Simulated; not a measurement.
**Band-structure calculation, with input and output: AlIn₂N₃**

System: AlIn₂N₃ (6 atoms in the cell).
Method: DFT, PBE with spin-orbit coupling, plane waves, PAW.

The structure was built on a prototype by a generator; it need not be a known phase. The geometry comes from this level: r2SCAN.

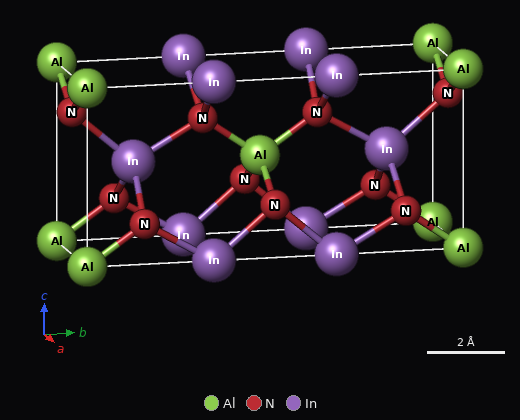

Fig. 1: The structure as given in the input (ball-and-stick view of the cell 2 times as large as that of the calculation, set on its symmetry axes, seen slightly off an axis). Near neighbours in the crystal (not all of them lie inside the picture): Al has 4 N at 1.88 to 1.95 Å; N has 2 Al at 1.95 Å and 2 In at 2.18 Å; In has 4 N at 2.14 to 2.18 Å; N has 1 Al at 1.88 Å and 3 In at 2.14 to 2.16 Å.

## Key numbers

| quantity | value |
| --- | --- |
| outcome | converged |
| space group (tolerance 0.01 Å) | Imm2 (44) |
| electrons treated | 44 |
| free energy | −12891.0067 eV |
| Fermi energy | 9.444 eV |
| band gap | 0.58 eV |
| net moment of the cell | 0.00 μB |
| integrated absolute moment | 0.00 μB |
| pressure | 4.03 GPa |
| largest force (length of the vector) | 0.071 eV/Å |
| hardware | 4 threads of AMD EPYC (Zen 3), 189 GiB of memory available, shared host |
| wall time | 83 s (CPU time 5.4 min) |
| peak memory | 1.6 GiB |

## The input
```yaml
crystal:
  lattice:
    - [-1.6795427986, 5.0830906656, 2.3986586784]
    - [1.6795427986, -5.0830906656, 2.3986586784]
    - [1.6795427986, 5.0830906656, -2.3986586784]
  atoms:
    - { symbol: Al, position: [0.0018645925, 0.0018645925, 0.0] }
    - { symbol: "N", position: [0.7955656968, 0.2955656968, 0.5] }
    - { symbol: In, position: [0.6648220969, 0.0016930927, 0.6631290042] }
    - { symbol: "N", position: [0.3770387387, 0.2245917626, 0.1524469761] }
    - { symbol: In, position: [0.3385640885, 0.0016930927, 0.3368709958] }
    - { symbol: "N", position: [0.0721447864, 0.2245917626, 0.8475530239] }
kpoints:
  mp_grid: { grid: [10, 10, 10] }
  band_path:
    path:
      - [0.0, 0.0, 0.0]
      - [0.5, -0.5, 0.5]
      - [0.2772939535, -0.2772939535, 0.7227060465]
      - [-0.2772939535, 0.2772939535, 0.2772939535]
      - [0.3056699977, 0.3056699977, -0.3056699977]
      - [0.6943300023, -0.3056699977, 0.3056699977]
      - [0.0, 0.5, 0.0]
      - [0.25, 0.25, 0.25]
      - [0.5, 0.0, 0.0]
    npoints: 1
hamiltonian:
  xc: pbe
scf:
  occupations: { method: fermi_dirac, width: 0.02 }
  n_extra_bands: 10
magnetization:
  noncollinear: true
  spin_orbit: true
output:
  forces: true
  stress: true
  eigenvalues: true
```

Launched with:
```bash
dft run input.yaml --threads 4 --pin off --max-ram 6451MiB --backend cpu --events-out ev --progress --plain --runs-dir out
```

## What the program printed
```
basis.fft_grid_basis auto: the FFT boxes are laid along the combinations [[1, 1, 0], [0, 1, 1], [0, 0, 1]] of the cell's own vectors, 4.797, 3.359 and 5.866 Å long. The dense box has 36×24×40 points. Along the cell's own vectors, as sized, it would have 40×40×40, 1.85 times as many. Of the 4 symmetry operations that the crystal satisfies within crystal.symmetry.tolerance (time reversal apart; of a slab, those that keep its plane) the dense box along the cell's own vectors carries 4, and the one as laid loses 3 of those. basis.fft_grid_basis: typed keeps the cell's own vectors: state it where this run's energies or levels are differenced outside the engine with another run's, or held beside a run that keeps those vectors.
scf.n_extra_bands = 10 over 44 filled bands (N_el = 44.0): the run solves 54 bands
Engine: dft, x86_64-unknown-linux-gnu
Pseudopotentials: kind: paw_fr
Pseudopotential: Al, paw_fr, valence charge 3, recommended cutoff 420 eV (normal), Al.paw#standard-fr
Pseudopotential: N, paw_fr, valence charge 5, recommended cutoff 420 eV (normal), N.paw#standard-fr
Pseudopotential: In, paw_fr, valence charge 13, recommended cutoff 420 eV (normal), In.paw#standard-fr
Functional definition: PBE
  parameter kappa = 0.804
  parameter beta = 0.06672455060314922
  exchange = pbe_x(kappa = kappa, mu = beta*pi^2/3)
  correlation = pbe_c(beta = beta)
non-collinear run that drives no moment, with spin-orbit: no starting moment large enough to seed its density (crystal.atoms[].spin), no starting occupations that ask for one, no magnetisation constraint and no magnetic field, so the semilocal B_xc is pinned to zero
Crystal: 6 atoms, lattice volume = 81.912 Å³
Basis set: ecut = 420 eV, 1589 PW (Γ), FFT grids on a1+a2, a2+a3, a3, exchange–correlation on 72×48×80 points (8 copies of the dense FFT grid, shifted against one another)
Bands: 54, of which v1, the nominal top of the filled ones, is band 44 counted from 1 (43 counted from 0)
Symmetry: 4 space group operations + 4 with time reversal
Magnetic group: BNS 44.230 (UNI 328), of the structure as read, at distance tolerance 4.3e-5 Å
k-points: 171 of 1000 (time reversal used)
Projection manifold: j_resolved (fully-relativistic pseudo-atomic orbitals)
Non-local potential: Al, projectors of the file, l = 0: 2, l = 1: 4, l = 2: 2
Non-local potential: N, projectors of the file, l = 0: 2, l = 1: 4, l = 2: 2
Non-local potential: In, projectors of the file, l = 0: 2, l = 1: 4, l = 2: 4, l = 3: 4
PAW form: soft (Blöchl's): semilocal exchange-correlation on the pseudo side does not see the compensation charge
PAW one-centre angular grid: Al, 110 points (default); XC on 64 Gauss nodes
PAW one-centre angular grid: N, 110 points (default); XC on 64 Gauss nodes
PAW one-centre angular grid: In, 590 points (default); XC on 64 Gauss nodes
Initial density: superposition of atomic densities (chi_scale 0.1, normalization cell, long waves kept (reshape's long-wave potential 0.06 eV rms))
Initial wavefunctions: pseudopotential atomic-orbital guess
Functional: x = pbe(κ = 0.804, μ = 0.2195149727645171), c = pbe(β = 0.06672455060314922)
SCF iter   1: F=—  HF=-12893.242295 eV  |F-HF|=—  |Δ(HF+E_count)|=         —  Δρ=9.17e-2  dr2=8.70e0  dr2_m=0.00e0 (ungated)  ethr=3.10e-3  |M|=0.00e0 ∫|m|=0.00e0 μB  |m|>n=0.0e0 m-floor=0.0e0 τ_xc=0.0e0  β_m=0.30  ⟨swp⟩=7.1  Hψ=44116  notcnv=0
preconditioner: auto → Resta (q_TF=auto, 2.460 Å⁻¹)  ε∞=4.5  [insulator: Δε(μ)=1.557 eV  Ē_g=14.515 eV  σ=0.020 eV  W_gap=1.00  n_scr=18 (ndim 8)  ℏωp=27.2 eV  f_vac=0.000  D(μ)=0.00/eV (n_scr^D=0)  ε∞_Penn≈4.5]
spin=Noncollinear: Resta preconditioning applied to the charge; magnetization (m_x, m_y, m_z) channels mix plain (no charge-response kernel on spin).
SCF iter   2: F=—  HF=-12891.527039 eV  |F-HF|=—  |Δ(HF+E_count)|=    1.72e0  Δρ=4.87e-2  dr2=2.19e0  dr2_m=0.00e0 (ungated)  ethr=3.10e-3  |M|=0.00e0 ∫|m|=0.00e0 μB  |m|>n=0.0e0 m-floor=0.0e0 τ_xc=0.0e0  β_m=0.44  ⟨swp⟩=2.5  Hψ=15355  notcnv=0  defer=660
SCF iter   3: F=—  HF=-12891.032398 eV  |F-HF|=—  |Δ(HF+E_count)|=   4.95e-1  Δρ=2.09e-2  dr2=2.39e-1  dr2_m=0.00e0 (ungated)  ethr=3.10e-3  |M|=0.00e0 ∫|m|=0.00e0 μB  |m|>n=0.0e0 m-floor=0.0e0 τ_xc=0.0e0  β_m=0.66  ⟨swp⟩=2.0  Hψ=12717  notcnv=0  defer=660
SCF iter   4: F=—  HF=-12891.002827 eV  |F-HF|=—  |Δ(HF+E_count)|=   2.96e-2  Δρ=2.95e-3  dr2=6.33e-3  dr2_m=0.00e0 (ungated)  ethr=5.43e-4  |M|=0.00e0 ∫|m|=0.00e0 μB  |m|>n=0.0e0 m-floor=0.0e0 τ_xc=0.0e0  β_m=0.83  ⟨swp⟩=3.0  Hψ=18382  notcnv=0  defer=666
SCF iter   5: F=—  HF=-12891.006337 eV  |F-HF|=—  |Δ(HF+E_count)|=   3.51e-3  Δρ=7.52e-4  dr2=2.88e-4  dr2_m=0.00e0 (ungated)  ethr=1.44e-5  |M|=0.00e0 ∫|m|=0.00e0 μB  |m|>n=0.0e0 m-floor=0.0e0 τ_xc=0.0e0  β_m=0.92  ⟨swp⟩=2.0  Hψ=12690  notcnv=0  defer=666
SCF iter   6: F=—  HF=-12891.006637 eV  |F-HF|=—  |Δ(HF+E_count)|=   3.00e-4  Δρ=1.41e-4  dr2=1.66e-5  dr2_m=0.00e0 (ungated)  ethr=6.54e-7  |M|=0.00e0 ∫|m|=0.00e0 μB  |m|>n=0.0e0 m-floor=0.0e0 τ_xc=0.0e0  β_m=0.96  ⟨swp⟩=2.9  Hψ=16094  notcnv=0  defer=666
SCF iter   7: F=—  HF=-12891.006668 eV  |F-HF|=—  |Δ(HF+E_count)|=   3.11e-5  Δρ=1.50e-4  dr2=2.07e-5  dr2_m=0.00e0 (ungated)  ethr=3.78e-8  |M|=0.00e0 ∫|m|=0.00e0 μB  |m|>n=0.0e0 m-floor=0.0e0 τ_xc=0.0e0  β_m=0.96  ⟨swp⟩=2.0  Hψ=15883  notcnv=0  defer=666
SCF iter   8: F=—  HF=-12891.006664 eV  |F-HF|=—  |Δ(HF+E_count)|=   3.68e-6  Δρ=2.35e-5  dr2=4.64e-7  dr2_m=0.00e0 (ungated)  ethr=3.78e-8  |M|=0.00e0 ∫|m|=0.00e0 μB  |m|>n=0.0e0 m-floor=0.0e0 τ_xc=0.0e0  β_m=0.90  ⟨swp⟩=2.0  Hψ=11927  notcnv=0  defer=666
SCF iter   9: F=-12891.006664 eV  HF=-12891.006664 eV  |F-HF|=8.29e-10  |Δ(HF+E_count)|=   4.73e-8  Δρ=3.27e-6  dr2=6.10e-9  dr2_m=0.00e0 (ungated)  ethr=2.27e-10  |M|=0.00e0 ∫|m|=0.00e0 μB  |m|>n=0.0e0 m-floor=0.0e0 τ_xc=0.0e0  ⟨swp⟩=12.4  Hψ=41066  notcnv=0
SCF 1 converged in 9 iterations: F = -12891.006664 eV  dr2 = 6.10e-9
  greatest PAW one-centre occupation: 0.983 electrons in one spin orbital (limit 2), on the In atom at site 4 (counted from 0), in its partial waves of l = 2
```

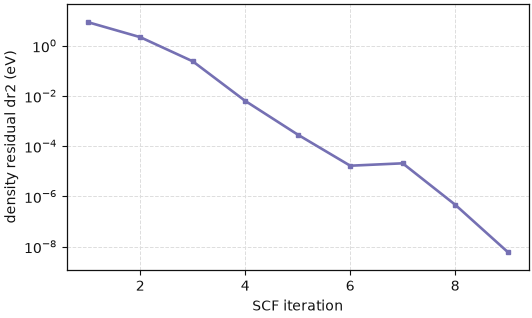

Fig. 2: Convergence of the self-consistent field: density residual dr2 against the SCF iteration. The residual falls almost steadily, with no more than small rises.

```
NSCF: frozen V_eff on 9 k-points
SCF converged after 9 iterations
Magnetization: |M| = 0.0000 μB,  M = (+0.0000, +0.0000, +0.0000) μB
Absolute magnetization: 0.0000 μB (∫|m|)
  site 0: m = (+0.0000, +0.0000, +0.0000) μB, |m| = 0.0000 μB  (R = 0.78 Å)
  site 1: m = (+0.0000, +0.0000, +0.0000) μB, |m| = 0.0000 μB  (R = 0.80 Å)
  site 2: m = (+0.0000, +0.0000, +0.0000) μB, |m| = 0.0000 μB  (R = 0.88 Å)
  site 3: m = (+0.0000, +0.0000, +0.0000) μB, |m| = 0.0000 μB  (R = 0.78 Å)
  site 4: m = (+0.0000, +0.0000, +0.0000) μB, |m| = 0.0000 μB  (R = 0.88 Å)
  site 5: m = (+0.0000, +0.0000, +0.0000) μB, |m| = 0.0000 μB  (R = 0.78 Å)
Free energy (F): -12891.006664 eV
Harris-Foulkes:  -12891.006664 eV  (|F-HF|=8.29e-10)
Internal energy: -12891.006664 eV  (E = F + TS)
E sigma→0 (E₀):  -12891.006664 eV
Fermi energy:    9.443827 eV
--- Per-component energies (eV) ---
  E_band       = 12.239353
  E_kinetic    = 906.127104
  E_local      = -2885.130318  (includes V_loc(G=0)·N_el)
  E_nonlocal   = 885.334602
  E_hartree    = 1119.966222
  E_xc         = -650.721496
  E_vxc        = -457.220233  (∫ρ·V_xc dr)
  E_paw        = -9169.251791  (= ΣΔE_a)
  E_vpaw       = -676.803181  (= ΣTr[D̂ρ^β])
  E_aug_tail   = 0.000333  (compensation charges beyond the density's cutoff)
  E_ewald      = -3097.331320
  E_smearing   = -0.000000  (= −TS)
  E_closure    = 0.000000  (closes the sum)
  Σ components = -12891.006664   (vs F -12891.006664, Δ=0.00e0)
--- Forces (eV/Å), atoms counted from 1 ---
  atom   1  Al     0.00000000    -0.00000000    -0.07105575
  atom   2  N      0.00000000     0.00000000     0.06877917
  atom   3  In     0.00000000    -0.00676622     0.02544644
  atom   4  N      0.00000000    -0.00843668    -0.02432534
  atom   5  In     0.00000000     0.00676622     0.02544644
  atom   6  N      0.00000000     0.00843668    -0.02432534
  max |Σ_I F_I| component: 3.44e-5 eV/Å
--- Stress (GPa, compression-positive) ---
        4.022593       0.000000       0.000000
        0.000000       4.055830       0.000000
        0.000000       0.000000       4.017517
  P = ⅓ Tr σ = 4.0320 GPa (40.320 kbar)
--- Band table (eV; the first three rows and the last of 171) ---
  k-point 0: bands = ["-5.7071", "-5.7071", "-5.5393", "-5.5393", "-5.2630", "-5.2630", "-4.5366", "-4.5366", "-4.4976", "-4.4976", "-4.3131", "-4.3131", "-3.8409", "-3.8409", "-3.7628", "-3.7628", "-3.6644", "-3.6644", "-3.5988", "-3.5988", "-3.5527", "-3.5527", "-2.2400", "-2.2400", "-2.0267", "-2.0267", "3.8494", "3.8494", "4.6225", "4.6225", "5.3503", "5.3503", "5.5092", "5.5092", "7.1112", "7.1112", "8.0053", "8.0053", "8.7610", "8.7610", "8.9436", "8.9436", "9.1367", "9.1367", "9.7192", "9.7192", "14.3432", "14.3432", "14.4356", "14.4356", "15.6477", "15.6477", "16.4006", "16.4006"]
  k-point 1: bands = ["-5.6826", "-5.6724", "-5.5465", "-5.5080", "-5.2681", "-5.2511", "-4.5253", "-4.5035", "-4.4933", "-4.4728", "-4.3320", "-4.2802", "-3.8520", "-3.8319", "-3.7611", "-3.7277", "-3.6764", "-3.6534", "-3.5974", "-3.5838", "-3.5752", "-3.5444", "-2.2730", "-2.1817", "-2.0333", "-1.9518", "3.9216", "3.9237", "4.6196", "4.6329", "5.4314", "5.5120", "5.6018", "5.6608", "6.7731", "6.7931", "7.6724", "7.7486", "8.2775", "8.2979", "8.7183", "8.7411", "8.8972", "8.9067", "10.4740", "10.4875", "14.3015", "14.3204", "14.6497", "14.6818", "15.8504", "15.8632", "16.3873", "16.3898"]
  k-point 2: bands = ["-5.6453", "-5.6207", "-5.5238", "-5.4676", "-5.2479", "-5.2316", "-4.5136", "-4.4603", "-4.4566", "-4.3493", "-4.3214", "-4.2299", "-3.8638", "-3.8436", "-3.7027", "-3.6921", "-3.6514", "-3.6439", "-3.6059", "-3.5644", "-3.5578", "-3.5004", "-2.2798", "-2.1748", "-1.9505", "-1.8473", "4.0974", "4.1016", "4.6193", "4.6274", "5.7527", "5.8476", "5.8875", "5.9528", "6.1528", "6.1752", "7.0319", "7.1152", "7.2904", "7.3568", "8.4439", "8.4773", "8.6942", "8.7174", "11.4057", "11.4328", "14.1159", "14.1269", "14.6140", "14.6356", "16.0510", "16.0767", "16.6835", "16.7220"]
  k-point 170: bands = ["-5.7510", "-5.7510", "-5.2942", "-5.2942", "-5.2332", "-5.2332", "-4.5252", "-4.5252", "-4.4242", "-4.4242", "-4.1156", "-4.1156", "-3.9073", "-3.9073", "-3.7422", "-3.7422", "-3.6283", "-3.6283", "-3.5497", "-3.5497", "-3.4289", "-3.4289", "-3.2597", "-3.2597", "-2.2396", "-2.2396", "3.9821", "3.9821", "5.0949", "5.0949", "6.1720", "6.1720", "6.7226", "6.7226", "6.8026", "6.8026", "7.5006", "7.5006", "7.7497", "7.7497", "8.5177", "8.5177", "9.0724", "9.0724", "12.2027", "12.2027", "12.5569", "12.5569", "12.9336", "12.9336", "15.8073", "15.8073", "16.7064", "16.7064"]
```

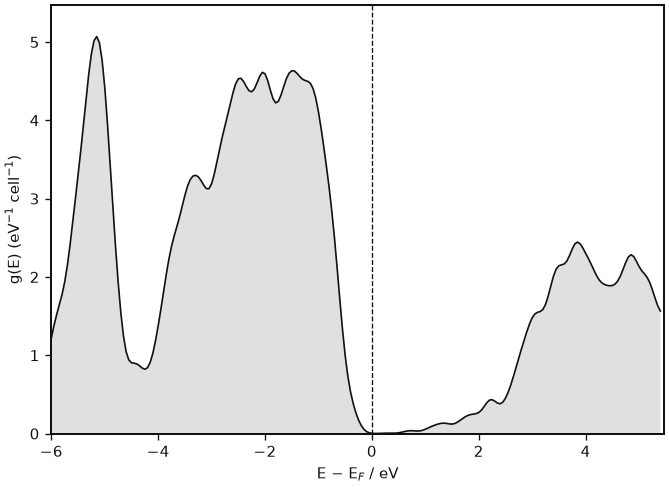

Fig. 3: Density of states (the curve is built from the levels of the k mesh with Gaussians 0.3 eV wide, which also blur the band edges), with energies from the Fermi level. Small ripples come from the finite k-point mesh.
